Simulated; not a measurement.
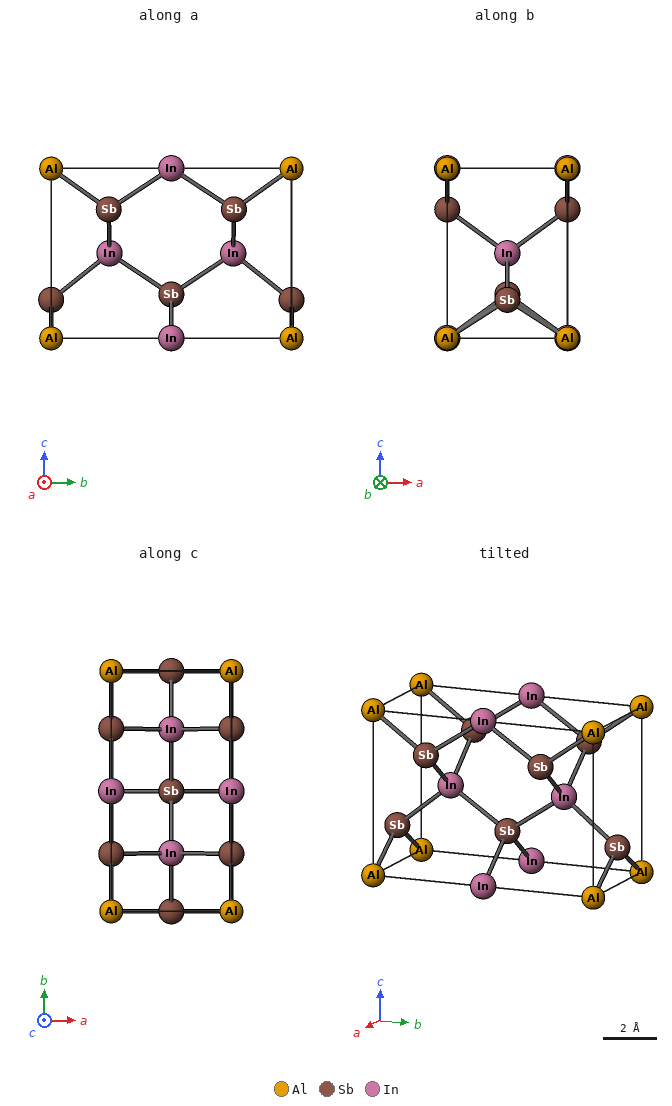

Structure drawing (ball-and-stick), viewed along the a axis, along the b axis, along the c axis and slightly off an axis. The edges of the conventional unit cell are marked.

Lattice parameters: a = 4.5672 Å, b = 9.1314 Å, c = 6.4515 Å, α = 90.000°, β = 90.000°, γ = 90.000°.

**Convert the drawing into a CIF in P1 with every atom of the cell, with free fractional coordinates to two decimals.**

```cif
data_structure
_symmetry_space_group_name_H-M 'P 1'
_symmetry_Int_Tables_number 1
_cell_length_a 4.5672
_cell_length_b 9.1314
_cell_length_c 6.4515
_cell_angle_alpha 90.000
_cell_angle_beta 90.000
_cell_angle_gamma 90.000
_cell_volume 269.06
loop_
_atom_site_label
_atom_site_type_symbol
_atom_site_fract_x
_atom_site_fract_y
_atom_site_fract_z
_atom_site_occupancy
Al1 Al 0.00 0.00 0.00 1
Sb1 Sb 0.50 0.00 0.23 1
In1 In 0.50 0.24 0.50 1
Sb2 Sb 0.00 0.24 0.76 1
In2 In 0.00 0.50 0.00 1
Sb3 Sb 0.50 0.50 0.26 1
In3 In 0.50 0.76 0.50 1
Sb4 Sb 0.00 0.76 0.76 1
```

The cell started as a structure type filled with these elements by a generator (whether the compound takes this form wasn't checked). The geometry was optimised with DFT, r2SCAN, plane waves, PAW.

The r2SCAN relaxation behind this (8 atoms in its input) took 2.8 min (wall time) on 4 threads of Arm Neoverse V1, with a peak memory of 1.4 GiB. Command: `dft run input.yaml --threads 4 --pin off --max-ram 6451MiB --backend cpu --events-out ev --progress --plain --runs-dir out`. The host was shared, and the program was a development build.
